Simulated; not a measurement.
Consider AlCu3.

Input file:

```
crystal:
  lattice:
    - [2.6618825743, -3.4292830155, 0.0]
    - [2.6618825743, 3.4292830155, 0.0]
    - [0.0, 0.0, 2.7653030475]
  atoms:
    - { symbol: Al, position: [0.0, 0.0, 0.0] }
    - { symbol: Cu, position: [0.0, 0.5, 0.5] }
    - { symbol: Cu, position: [0.5, 0.5, 0.0] }
    - { symbol: Cu, position: [0.5, 0.0, 0.5] }
basis:
  ecutwfc: 420
kpoints:
  mp_grid: { grid: [12, 12, 18] }
  band_path:
    path:
      - [[0.0, 0.0, 0.0], [-0.5, 0.5, 0.0], [-0.40062988, 0.59937012, 0.0]]
      - [[0.40062988, 0.40062988, 0.0], [0.0, 0.0, 0.0], [0.0, 0.0, 0.5], [0.40062988, 0.40062988, 0.5]]
      - [[-0.40062988, 0.59937012, 0.5], [-0.5, 0.5, 0.5], [-0.5, 0.5, 0.0]]
      - [[0.0, 0.0, 0.0], [0.0, 0.5, 0.0], [0.0, 0.5, 0.5], [0.0, 0.0, 0.5], [-0.5, 0.5, 0.5]]
    npoints: 14
hamiltonian:
  xc: pbe
scf:
  occupations: { method: gaussian, width: 0.1 }
  n_extra_bands: 10
output:
  forces: true
  stress: true
  eigenvalues: true
  populations: true
  dos: { projected: true, de: 0.02, nscf_kmesh: { grid: [15, 15, 22] } }
  bader: true
  write_density: true
  write_potential: true
  elf: true
  volumetric_format: npy
```

Command:

```sh
dft run input.yaml --threads 1 --pin off --max-ram 2560MiB --backend cpu --events-out ev --progress --plain --runs-dir out
```

Below, planes, directions and counts refer to the conventional cell (a = 5.32 Å, b = 6.86 Å, c = 2.77 Å, α = 90.00°, β = 90.00°, γ = 90.00°).

Space group Cmmm; a structure generated by program, which may or may not match a known phase; computed without spin polarisation.

Computed with DFT PBE, scalar-relativistic, plane waves, PAW.

Q: What will maps of the valence pseudo-density and electron localisation function show?

A: Al–Cu (2.57 Å): ρ is about 0.26 e/Å³ halfway; the ELF is about 0.40 at the midpoint.
Al–Al (2.77 Å): the density is about 0.25 e/Å³ at the midpoint; the ELF reaches about 0.60 near the midpoint.
Cu–Cu (2.77 Å): ρ at the midpoint is about 0.26 e/Å³; the ELF is about 0.25 at the midpoint: no shared electron pair shows on this line.
Bader's partition of the density gives Al +1.27 and Cu −0.55 to −0.16 e.

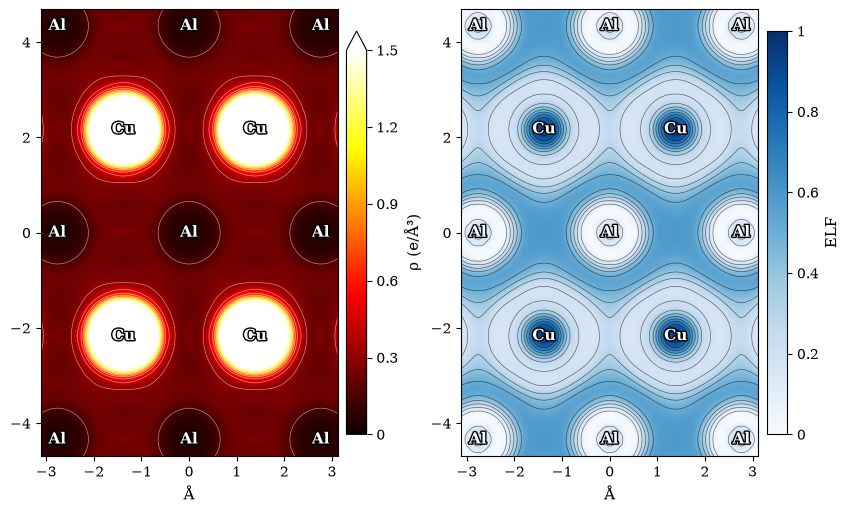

Computed valence pseudo-density and electron localisation function on the (11̄0) plane of the conventional cell, in this order. 

Time and hardware: the PBE single point behind this (4 atoms in its input) took 84 s (wall time) on one thread of Intel Xeon 6975P-C (Granite Rapids), with a peak memory of 1.2 GiB. The host was shared with other jobs. The program was a development build.
